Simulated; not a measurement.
Run report: ZrS$_{2}$, geometry relaxation (part 2 of 2)

The same run, continued: ZrS$_{2}$ (P-3m1, 3 atoms in the cell); DFT, r2SCAN+rVV10, plane waves, PAW, no spin polarisation; cutoff 500 eV, 12×12×4 k-mesh, Fermi–Dirac smearing of 0.02 eV. The structure was built on a prototype by a generator. The geometry comes from this level: pbe-d3bj.

Geometry of the input (Å; fractional positions):
```
3.6391  0.0000  0.0000
-1.8195  3.1516  0.0000
0.0000  0.0000  5.7155
Zr 0.0000  0.0000  0.0000
S  0.3333  0.6667  0.2550
S  0.6667  0.3333  0.7450
```

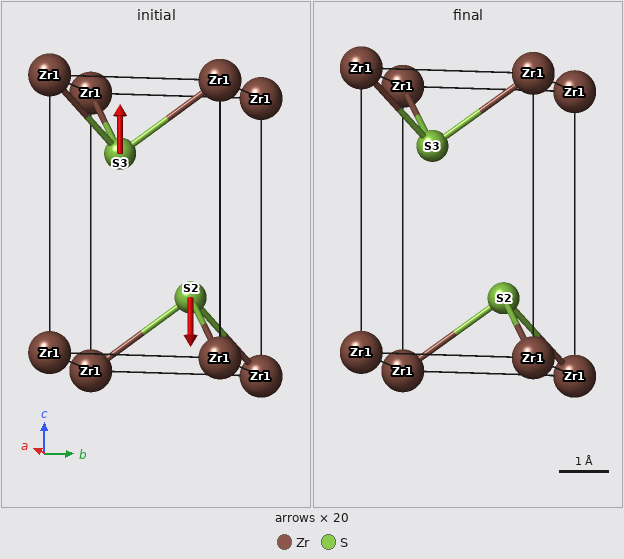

Fig. 1: Before (left) and after (right) the relaxation, at one scale (ball-and-stick view of the cell of the calculation, seen at an oblique angle). The red arrows give the displacements (without the part carried along by the change of the cell), magnified 20 times. The largest moves relative to the cell, 0.051 Å, are those of S2 and S3. Zr stays in place. Cell: a = b 3.639 → 3.674 Å (+1.0 %), c 5.716 → 5.857 Å (+2.5 %). Volume +4.5 %. Among the contacts that change: Zr1–S2 2.557 → 2.565 Å. The space group stays P-3m1 (No. 164). After 4 geometry steps the energy has fallen by 4.8 meV per atom. The largest force component goes from 0.061 to 0.0039 eV/Å. Pressure: 1.57 GPa at the start and 0.03 GPa at the end. The line search rejected the trial step at point 1 (counted from 0) and went back. A last SCF at the same geometry on a re-selected plane-wave basis shifts the energy by −0.2 meV per atom. (Atoms are counted from 1 in the order of the input.)

```
basis re-selected at this cell: Δ(F+E_penalty+E_count) = -7.304e-4 eV, ΔP = +0.002 GPa vs the last step (what re-selecting the basis moved, of the pressure what is left beyond the Pulay correction that the steps carried, after the strain that the cell walked since its last selection, with what the two solves' SCF thresholds leave and, on support functions, any second-order correction that the steps lacked; it is no measure of the basis error at this ecutwfc). This SCF's stress stands 4.68e-2 GPa from its target on what of the cell is left free (relax.cell.stress_tol is 5.00e-2 GPa) and its largest allowed force component is 3.92e-3 eV/Å (relax.f_tol is 5.00e-3 eV/Å): within both
SCF converged after 5 iterations
Free energy (F): -6009.454807 eV
Harris-Foulkes:  -6009.454807 eV  (|F-HF|=1.82e-12)
Internal energy: -6009.454807 eV  (E = F + TS)
E sigma→0 (E₀):  -6009.454807 eV
Fermi energy:    7.452266 eV
--- Per-component energies (eV) ---
  E_band       = -183.715596
  E_kinetic    = 545.065563
  E_local      = -1294.767918  (includes V_loc(G=0)·N_el)
  E_nonlocal   = 133.467154
  E_hartree    = 450.888481
  E_xc         = -337.615996
  E_vxc        = -400.710358  (∫ρ·V_xc dr)
  E_paw        = -4188.956496  (= ΣΔE_a)
  E_vpaw       = -89.693909  (= ΣTr[D̂ρ^β])
  E_aug_tail   = 0.000006  (compensation charges beyond the density's cutoff)
  E_vtau       = 21.146814  (kinetic-family band-sum trace: ∫τ·v_τ [+ j·A + Jᵃ·Aᵃ] dr)
  E_ewald      = -1317.151326
  E_core_change = -0.384275  (= ΣΔE_core)
  E_smearing   = -0.000000  (= −TS)
  E_closure    = 0.000000  (closes the sum)
  Σ components = -6009.454807   (vs F -6009.454807, Δ=0.00e0)
--- Forces (eV/Å), atoms counted from 1 ---
  atom   1  Zr    -0.00000000     0.00000000     0.00000000
  atom   2  S     -0.00000000    -0.00000000     0.00392085
  atom   3  S      0.00000000     0.00000000    -0.00392085
  max |Σ_I F_I| component: 1.85e-17 eV/Å
--- Stress (GPa, compression-positive) ---
        0.016850      -0.000000       0.000000
       -0.000000       0.016850      -0.000000
        0.000000      -0.000000       0.046842
  P = ⅓ Tr σ = 0.0268 GPa (0.268 kbar)
--- Band table (eV; the first three rows and the last of 69) ---
  k-point 0: bands = ["-43.8577", "-21.2134", "-21.0604", "-21.0604", "-6.4765", "-4.9079", "2.2719", "3.8420", "3.8420", "6.6567", "6.6567", "6.8489", "8.6513", "8.6513", "9.5190", "12.0238"]
  k-point 1: bands = ["-43.8577", "-21.2137", "-21.0604", "-21.0604", "-6.3579", "-5.0991", "2.7305", "3.8635", "3.8635", "5.9804", "6.5814", "6.5814", "8.6319", "8.6319", "9.7704", "12.2226"]
  k-point 2: bands = ["-43.8577", "-21.2141", "-21.0604", "-21.0604", "-6.1953", "-5.3309", "3.4675", "3.8858", "3.8858", "4.9534", "6.5079", "6.5079", "8.6120", "8.6120", "9.9007", "12.4372"]
  k-point 68: bands = ["-43.8354", "-21.2457", "-21.2457", "-21.1436", "-5.1373", "-5.1373", "3.1763", "3.1763", "3.6610", "4.7036", "4.9479", "4.9479", "9.4328", "10.0184", "10.0184", "12.6942"]
--- Relaxed structure (5 steps of the walk, 4 accepted, 1 SCFs on fresh bases) ---
  F+E_penalty+E_count = -6009.45480687 eV   max|allowed force component| = 3.921e-3 eV/Å   (the final SCF, on the basis selected at the relaxed cell)
  cell:  # Å, volume = 68.4807 Å³
    - [3.6743994548371153, -2.914753213150063e-11, -6.257659044097683e-33]
    - [-1.8371997273933152, 3.182123271555208, 9.752408266887238e-33]
    - [-1.201225963150067e-32, 6.916149484803417e-33, 5.856861609814978]
  atoms:
    - { symbol: Zr, position: [-4.013096856941032e-35, 3.734531979714748e-35, -8.85239052385405e-20] }
    - { symbol: S, position: [0.33333333333333326, 0.6666666666666666, 0.24623221508709028] }
    - { symbol: S, position: [0.6666666666666666, 0.33333333333333337, 0.7537677849129096] }
```

**File rho_z.tsv**
```
# z_ang	rho[e/angstrom^3]
# format = dft-planar-average/11
# lattice	3.674399455	-0.000000000	-0.000000000
# lattice	-1.837199727	3.182123272	0.000000000
# lattice	-0.000000000	0.000000000	5.856861610
# sites	3
# site	40	-0.000000000	0.000000000	-0.000000000
# site	16	0.000000000	2.121415514	1.442148008
# site	16	1.837199727	1.060707757	4.414713602
0.000000	7.504736e-1
0.122018	7.457198e-1
0.244036	7.235626e-1
0.366054	6.716944e-1
0.488072	5.932034e-1
0.610090	5.101006e-1
0.732108	4.467469e-1
0.854126	4.122758e-1
0.976144	3.983936e-1
1.098162	3.903076e-1
1.220180	3.788703e-1
1.342197	3.642903e-1
1.464215	3.506331e-1
1.586233	3.390375e-1
1.708251	3.253075e-1
1.830269	3.027881e-1
1.952287	2.678167e-1
2.074305	2.228441e-1
2.196323	1.748944e-1
2.318341	1.312507e-1
2.440359	9.624257e-2
2.562377	7.080033e-2
2.684395	5.396131e-2
2.806413	4.445389e-2
2.928431	4.138759e-2
3.050449	4.445389e-2
3.172467	5.396131e-2
3.294485	7.080033e-2
3.416503	9.624257e-2
3.538521	1.312507e-1
3.660539	1.748944e-1
3.782556	2.228441e-1
3.904574	2.678167e-1
4.026592	3.027881e-1
4.148610	3.253075e-1
4.270628	3.390375e-1
4.392646	3.506331e-1
4.514664	3.642903e-1
4.636682	3.788703e-1
4.758700	3.903076e-1
4.880718	3.983936e-1
5.002736	4.122758e-1
5.124754	4.467469e-1
5.246772	5.101006e-1
5.368790	5.932034e-1
5.490808	6.716944e-1
5.612826	7.235626e-1
5.734844	7.457198e-1
```

**File v_z.tsv**
```
# z_ang	v_es[eV]	v_tot[eV]
# format = dft-planar-average/11
# xc	r2scan
# density_cutoff_ev	2500
# datasets	Zr=:simpson_from_first_knot:soft:shift=0	S=:simpson_from_first_knot:soft:shift=0
# lattice	3.674399455	-0.000000000	-0.000000000
# lattice	-1.837199727	3.182123272	0.000000000
# lattice	-0.000000000	0.000000000	5.856861610
# sites	3
# site	40	-0.000000000	0.000000000	-0.000000000
# site	16	0.000000000	2.121415514	1.442148008
# site	16	1.837199727	1.060707757	4.414713602
0.000000	-6.481650e0	-1.906606e1
0.122018	-6.131282e0	-1.873059e1
0.244036	-5.133924e0	-1.777717e1
0.366054	-3.649050e0	-1.632907e1
0.488072	-1.916088e0	-1.446484e1
0.610090	-3.168417e-1	-1.259624e1
0.732108	7.487661e-1	-1.129746e1
0.854126	1.163426e0	-1.061957e1
0.976144	1.200642e0	-1.042060e1
1.098162	1.261478e0	-1.040264e1
1.220180	1.499380e0	-1.028978e1
1.342197	1.876570e0	-9.939040e0
1.464215	2.346952e0	-9.309052e0
1.586233	2.925670e0	-8.417396e0
1.708251	3.690909e0	-7.168572e0
1.830269	4.775826e0	-5.559859e0
1.952287	6.260791e0	-3.482761e0
2.074305	8.002168e0	-1.051153e0
2.196323	9.646211e0	1.308570e0
2.318341	1.089107e1	3.285870e0
2.440359	1.169856e1	4.760973e0
2.562377	1.221555e1	5.883651e0
2.684395	1.254057e1	6.691860e0
2.806413	1.271800e1	7.307696e0
2.928431	1.277459e1	7.620348e0
3.050449	1.271800e1	7.307696e0
3.172467	1.254057e1	6.691860e0
3.294485	1.221555e1	5.883651e0
3.416503	1.169856e1	4.760973e0
3.538521	1.089107e1	3.285870e0
3.660539	9.646211e0	1.308570e0
3.782556	8.002168e0	-1.051153e0
3.904574	6.260791e0	-3.482761e0
4.026592	4.775826e0	-5.559859e0
4.148610	3.690909e0	-7.168572e0
4.270628	2.925670e0	-8.417396e0
4.392646	2.346952e0	-9.309052e0
4.514664	1.876570e0	-9.939040e0
4.636682	1.499380e0	-1.028978e1
4.758700	1.261478e0	-1.040264e1
4.880718	1.200642e0	-1.042060e1
5.002736	1.163426e0	-1.061957e1
5.124754	7.487661e-1	-1.129746e1
5.246772	-3.168417e-1	-1.259624e1
5.368790	-1.916088e0	-1.446484e1
5.490808	-3.649050e0	-1.632907e1
5.612826	-5.133924e0	-1.777717e1
5.734844	-6.131282e0	-1.873059e1
```

**Trajectory as extended XYZ (Å, eV, eV/Å), 6 frames, from step=1 to step=6**
```
3
Lattice="3.6391 0.0000 0.0000 -1.8195 3.1516 0.0000 0.0000 0.0000 5.7155" Properties=species:S:1:pos:R:3:forces:R:3 step=1 energy=-6009.43982 pressure_GPa=1.57
Zr    0.0000    0.0000    0.0000    0.0000   0.0000   0.0000
S     0.0000    2.1010    1.4572    0.0000   0.0000  -0.0609
S     1.8195    1.0505    4.2583    0.0000   0.0000   0.0609
3
Lattice="3.7389 0.0000 0.0000 -1.8694 3.2380 0.0000 0.0000 0.0000 5.9185" Properties=species:S:1:pos:R:3:forces:R:3 step=2 energy=-6009.41656 pressure_GPa=-0.31 accepted=F
Zr    0.0000    0.0000    0.0000    0.0000   0.0000   0.0000
S     0.0000    2.1587    1.3812    0.0000   0.0000   0.3892
S     1.8694    1.0793    4.5373    0.0000   0.0000  -0.3892
3
Lattice="3.6809 0.0000 0.0000 -1.8404 3.1877 0.0000 0.0000 0.0000 5.8144" Properties=species:S:1:pos:R:3:forces:R:3 step=3 energy=-6009.45329 pressure_GPa=-0.30
Zr    0.0000    0.0000    0.0000    0.0000   0.0000   0.0000
S     0.0000    2.1251    1.4426    0.0000   0.0000  -0.0530
S     1.8404    1.0626    4.3718    0.0000   0.0000   0.0530
3
Lattice="3.6750 0.0000 0.0000 -1.8375 3.1827 0.0000 0.0000 0.0000 5.8469" Properties=species:S:1:pos:R:3:forces:R:3 step=4 energy=-6009.45406 pressure_GPa=0.05
Zr    0.0000    0.0000    0.0000    0.0000   0.0000   0.0000
S     0.0000    2.1218    1.4412    0.0000   0.0000   0.0083
S     1.8375    1.0609    4.4057    0.0000   0.0000  -0.0083
3
Lattice="3.6744 0.0000 0.0000 -1.8372 3.1821 0.0000 0.0000 0.0000 5.8569" Properties=species:S:1:pos:R:3:forces:R:3 step=5 energy=-6009.45408 pressure_GPa=0.02
Zr    0.0000    0.0000    0.0000    0.0000   0.0000   0.0000
S     0.0000    2.1214    1.4421    0.0000   0.0000   0.0039
S     1.8372    1.0607    4.4147    0.0000   0.0000  -0.0039
3
Lattice="3.6744 0.0000 0.0000 -1.8372 3.1821 0.0000 0.0000 0.0000 5.8569" Properties=species:S:1:pos:R:3:forces:R:3 step=6 energy=-6009.45481 pressure_GPa=0.03
Zr    0.0000    0.0000    0.0000    0.0000   0.0000   0.0000
S     0.0000    2.1214    1.4421    0.0000   0.0000   0.0039
S     1.8372    1.0607    4.4147    0.0000   0.0000  -0.0039
```

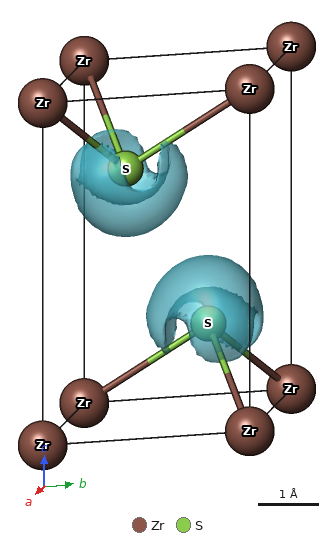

Fig. 2: Isosurface of the ELF at 0.85 (cyan), seen slightly off an axis. Core shells and regions of very low density are left out. Sticks mark near contacts. The outline is the cell set on symmetry axes. Along the contacts the grid gives the following. Zr–S (2.57 Å): the ELF is about 0.40 at the midpoint. The plotted fields are those of the smooth pseudo-waves, so they aren't physical inside the PAW spheres.

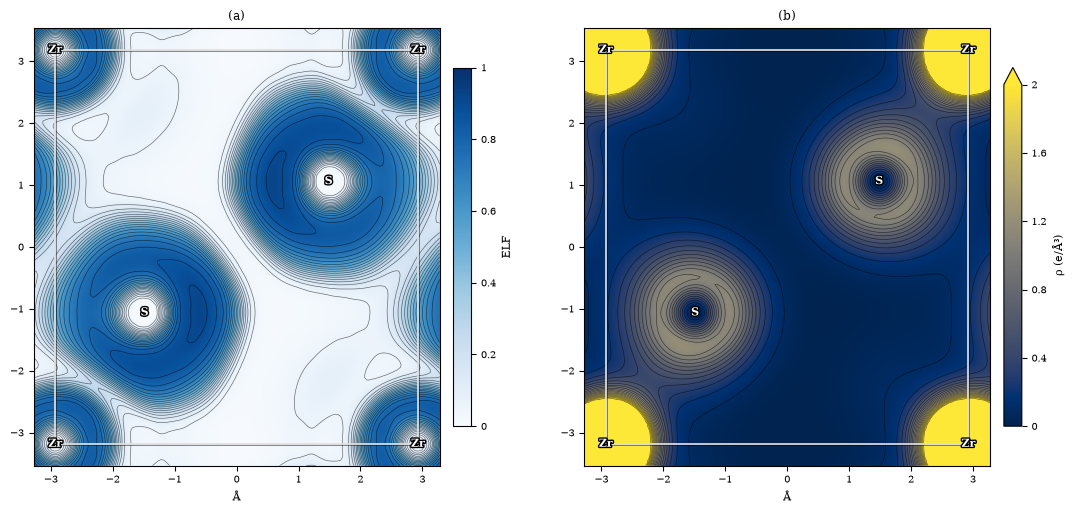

Fig. 3: (a) electron localisation function; (b) valence charge density (pseudo) on the (110) plane of the conventional cell. Atoms in the plane: Zr and S. Zr–S (2.57 Å): ρ at the midpoint is about 0.44 e/Å³; the ELF is about 0.40 at the midpoint. Away from the nuclei the density in this plane falls to 0.01 e/Å³ at its lowest. The strong features right at Zr lie inside the PAW spheres (semicore, d or f shells) and say nothing about bonding.

**Results in brief**

| quantity | value |
| --- | --- |
| outcome | converged |
| space group (tolerance 0.01 Å) | P-3m1 (164) |
| electrons treated | 24 |
| free energy | −6009.4548 eV |
| Fermi energy | 7.452 eV |
| gap on the k-point mesh | 1.17 eV |
| pressure | 0.03 GPa |
| final volume | 68.48 Å³ |
| largest force (length of the vector) at the end | 0.004 eV/Å |
| final cell | a = 3.674 Å, b = 3.674 Å, c = 5.857 Å, α = 90.00°, β = 90.00°, γ = 120.00° |
| wall time | 22 s (CPU time 86 s) |
| peak memory | 0.65 GiB |

Hardware used: 4 threads of Arm Neoverse V1. The host was shared with other jobs. The program was a development build.
